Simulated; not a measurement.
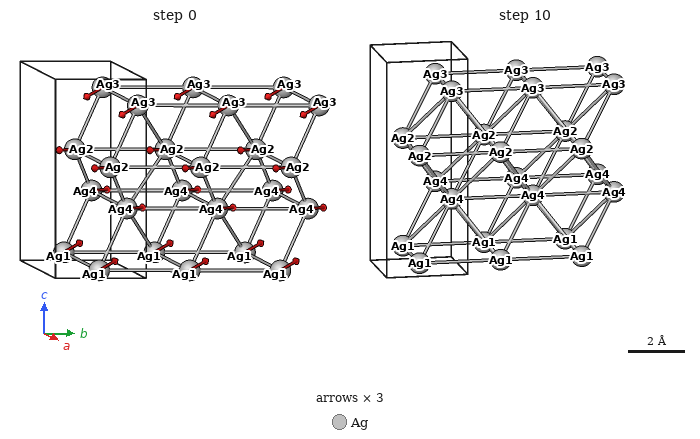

The structure of crystalline Ag (built on the iodine_64 type) (coarse preliminary run) before (left) and after (right) a relaxation, at one scale. The red arrows give the displacements (the part carried along by the change of the cell is left out), magnified 3 times.

A ball-and-stick model of the cell of the calculation, repeated 2 × 3 × 1 with one cell outlined, seen slightly off an axis.

Case: iodine type (Cmce, No. 64).

Theory: DFT PBE, scalar-relativistic, plane waves, PAW.

The input:
```yaml
crystal:
  lattice:
    - [2.734489459, -1.8072883468, 0.0]
    - [2.734489459, 1.8072883468, 0.0]
    - [0.0, 0.0, 7.3723795752]
  atoms:
    - { symbol: Ag, position: [0.85, 0.15, 0.117] }
    - { symbol: Ag, position: [0.65, 0.35, 0.617] }
    - { symbol: Ag, position: [0.15, 0.85, 0.883] }
    - { symbol: Ag, position: [0.35, 0.65, 0.383] }
basis:
  ecutwfc: 420
kpoints:
  mp_grid: { grid: [6, 6, 4] }
hamiltonian:
  xc: pbe
scf:
  occupations: { method: gaussian, width: 0.1 }
  lower_state_search: "off"
output:
  forces: true
  stress: true
  eigenvalues: true
relax:
  adjacent_minimum: "off"
  f_tol: 0.04
  max_steps: 70
  cell: { stress_tol: 0.4 }
```

Question: What changed between the two?

Answer: The largest moves relative to the cell, 0.43 Å, are those of Ag1, Ag2, Ag3 and Ag4. Ag3 goes roughly along [1 −1 0]. The volume changes by −1.9 %, with a = b 3.278 → 2.993 Å (−8.7 %), c 7.372 → 7.977 Å (+8.2 %), γ 66.9° → 89.7°. Among the contacts that change: Ag1–Ag3 2.038 → 2.904 Å, Ag1–Ag4 3.365 → 2.912 Å, Ag1–Ag3 (another image) 3.313 → 2.913 Å, Ag1–Ag1 3.278 → 2.993 Å. The space group (tolerance 0.01 Å) goes from Cmce (No. 64) to Fmmm (No. 69). After 8 accepted moves (10 points after the start) the energy has fallen by 6.619 eV per cell of the calculation. Largest force component: 11 eV/Å at the start, 0.00072 eV/Å at the end. Pressure: 40.15 GPa at the start and 0.12 GPa at the end. At 2 points the geometry stayed and the basis and grid were re-selected for the new cell (energy shift of 14.6 meV per cell of the calculation at most each time). The run took of the order of 40 core-seconds on a shared host.
